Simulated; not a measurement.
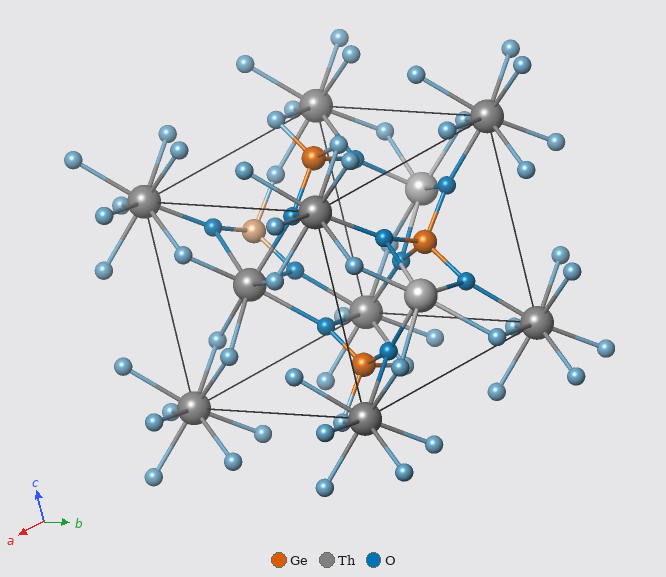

The structure above is drawn in ball-and-stick style and viewed from a general direction. Atoms at the boundary of the unit cell (the box) are drawn once for each face, edge or corner they touch. Atoms of adjacent cells appear where they bond to atoms in the box, in fainter colours.

ThGeO4, a = 6.11 Å, b = 6.17 Å, c = 6.19 Å, α = 106.93°, β = 106.44°, γ = 114.93°.

All computed values are from DFT PBE, scalar-relativistic, plane waves, PAW. Settings: a cutoff energy of 420 eV, k-points about 0.32 Å⁻¹ apart, Gaussian smearing of 0.05 eV, no spin polarisation.

How large a gap does the method give, if there is one?

Answer. An insulator at this level, with a gap of 3.41 eV on the k-mesh (the true edges may lie between mesh points, so the gap can be somewhat smaller).

Would the cell expand or shrink if it could?

Answer. The computed pressure is -1.4 GPa (stretched: it would shrink). The stress isn't hydrostatic: its largest component is 2.2 GPa in size.

Starting structure: a structure type known for this compound. The cell was then strained or its atoms displaced on purpose. The program was used for an electronic-structure calculation on it.

At this level of theory the cell isn't at rest (force components up to 3.1 eV/Å), so its distances can differ from those at equilibrium, the more so the softer the solid.

Run time: a run of the PBE single point behind this (12 atoms in its input) needed 10 s of wall time on 8 threads (processor not recorded). The program was a development build.
